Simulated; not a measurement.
Consider EuCo₂As₂.

The calculation's input:

```
crystal:
  lattice:
    - [3.9576974291, -3.9576974291, 0.0]
    - [-3.9576974291, -3.9576974291, 0.0]
    - [0.0, 0.0, -10.2117350529]
  atoms:
    - { symbol: Eu, position: [0.0, 0.5, 0.5], spin: 7.31 }
    - { symbol: Eu, position: [0.5, 0.5, 0.0], spin: 7.31 }
    - { symbol: Eu, position: [0.5, 1.0, 0.5], spin: 7.31 }
    - { symbol: Eu, position: [0.0, 1.0, 1.0], spin: 7.31 }
    - { symbol: Co, position: [0.75, 0.25, 0.25], spin: 0.74 }
    - { symbol: Co, position: [0.25, 0.25, 0.75], spin: 0.74 }
    - { symbol: Co, position: [0.25, 0.75, 0.25], spin: 0.74 }
    - { symbol: Co, position: [0.75, 0.75, 0.75], spin: 0.74 }
    - { symbol: Co, position: [0.25, 0.25, 0.25], spin: 0.74 }
    - { symbol: Co, position: [0.75, 0.25, 0.75], spin: 0.74 }
    - { symbol: Co, position: [0.75, 0.75, 0.25], spin: 0.74 }
    - { symbol: Co, position: [0.25, 0.75, 0.75], spin: 0.74 }
    - { symbol: As, position: [0.0, 0.0, 0.6346902651] }
    - { symbol: As, position: [0.5, 0.0, 0.1346902651] }
    - { symbol: As, position: [0.5, 0.5, 0.6346902651] }
    - { symbol: As, position: [0.0, 0.5, 0.1346902651] }
    - { symbol: As, position: [0.0, 0.0, 0.3653097349] }
    - { symbol: As, position: [0.5, 0.0, 0.8653097349] }
    - { symbol: As, position: [0.5, 0.5, 0.3653097349] }
    - { symbol: As, position: [0.0, 0.5, 0.8653097349] }
basis:
  ecutwfc: 420
  xc_grid: 2
kpoints:
  mp_grid: { grid: [4, 4, 2], shift: [0.5, 0.5, 0.5] }
hamiltonian:
  xc: pbesol
scf:
  occupations: { method: gaussian, width: 0.05 }
  lower_state_search: "off"
output:
  forces: true
  stress: true
  eigenvalues: true
  populations: true
  hubbard: { sites: [{ species: Eu, l: f }] }
  write_density: true
  write_potential: true
  elf: true
  volumetric_format: npy
magnetization:
  spin_polarized: true
```

Run with:

```sh
dft run input.yaml --threads 8 --pin off --max-ram 14336MiB --backend cpu --events-out ev --progress --plain --runs-dir out
```

Space group I4/mmm; a generated structure, not necessarily the stable one; no Hubbard U on the f states and no spin–orbit coupling; spin-polarised.

These are results of DFT PBEsol, scalar-relativistic, plane waves, PAW, not measurements.

Q: Predict the valence pseudo-density, electron localisation function and spin density between the atoms.

A: Co–As (2.30 Å): the density is about 0.55 e/Å³ at the midpoint; the ELF is about 0.40 at the midpoint.
Eu–Co (3.23 Å): ρ at the midpoint is about 0.13 e/Å³; the ELF is about 0.15 at the midpoint: no localised pair shows between them.
The largest spin moments sit on Eu: +6.7 μB (×4) in one cell of 20 atoms, with smaller moments on other sites: Co (up to +0.73 μB): parallel moments (a ferromagnetic arrangement) in this solution. The cell of the calculation (20 atoms) carries 33.6 μB of net spin moment.

Q: Does the calculation make it a metal, or give it a gap?

A: It is metallic or semimetallic at this level of theory: no gap opens.

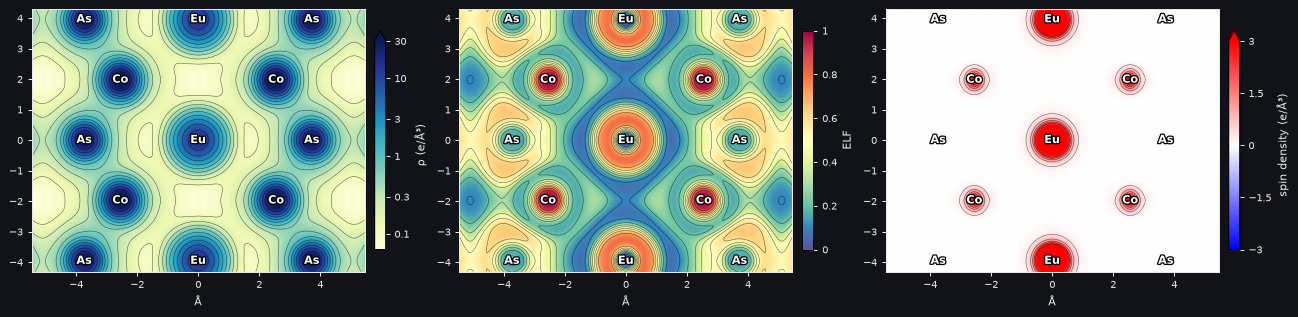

Computed valence pseudo-density, electron localisation function and spin density on the (11̄0) plane of the calculation cell, in this order. 

The PBEsol single point behind this (20 atoms in its input) needed 18 s (wall time) on 8 threads of Arm Neoverse V1, with a peak memory of 1.9 GiB. The host was shared with other jobs. The program was a development build.
